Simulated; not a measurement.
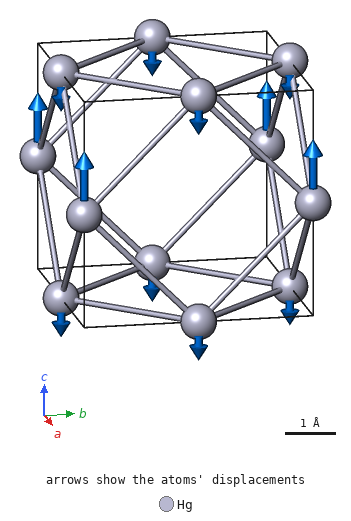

Normal modes of solid Hg (a generated structure), at the zone centre. The optical levels lie at 20 (×3), 51 (×3) cm⁻¹. One mode is drawn. The blue arrows give the relative displacements of the atoms. A ball-and-stick model of the cell of the calculation, seen slightly off an axis.

All numbers below come from DFT PBE, scalar-relativistic, plane waves, PAW. Settings: plane-wave cutoff 420 eV; k-point mesh 10 × 10 × 10; occupations fermi dirac; smearing width 0.15 eV; no spin polarisation.

The frequencies depend somewhat on the k-mesh and the smearing.

**To which level does it belong?**

The level at 51 cm⁻¹. This is the T₁u mode (triply degenerate; one member of the set is drawn), the highest optical level, infrared-active by symmetry. All motion is along c; atoms of one kind move against one another, with no net shift of their sublattice. In this calculation the crystal has no gap, so free carriers would screen its infrared response.

The PBE phonon run behind this needed 10 min of wall time on one thread of Intel Xeon Platinum 8488C (Sapphire Rapids), with a peak memory of 1.8 GiB. The host was shared with other jobs. The program was a development build.
